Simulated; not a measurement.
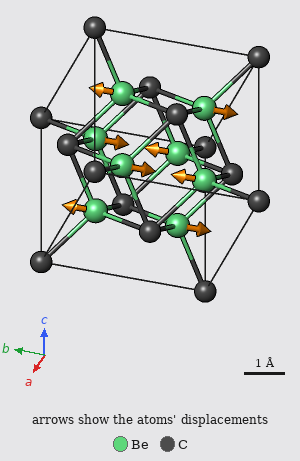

Phonons of a crystal of Be2C (a generated structure), space group Fm-3m (No. 225), at the zone centre. The optical levels lie at 634 (×3), 696 (×3) cm⁻¹. One mode is drawn. The orange arrows give the relative displacements of the atoms. Style: ball-and-stick. Shown: the conventional cell (4 times the calculation's cell), from a free direction. Lengths and directions refer to the drawn axes.

All numbers below come from an electronic-structure code, DFT PBE, scalar-relativistic, plane waves, PAW. (plane-wave cutoff 420 eV; k-point mesh 12 × 12 × 12; occupations fixed; no spin polarisation)

Frequencies are those without the non-analytic (LO–TO) term.

Which of these frequencies is the drawn mode's?

Answer. The level at 696 cm⁻¹. This is the T₂g mode (triply degenerate; one member of the set is drawn), the highest optical level, Raman-active by symmetry. The C atoms stay at rest; all motion is along b; atoms of one kind move against one another, with no net shift of their sublattice.

The PBE phonon run behind this took 7.5 min of wall time on one thread of Intel Xeon at 2.5 GHz (Skylake/Cascade Lake), with a peak memory of 1 GiB. The host was shared with other jobs. The program was a development build.
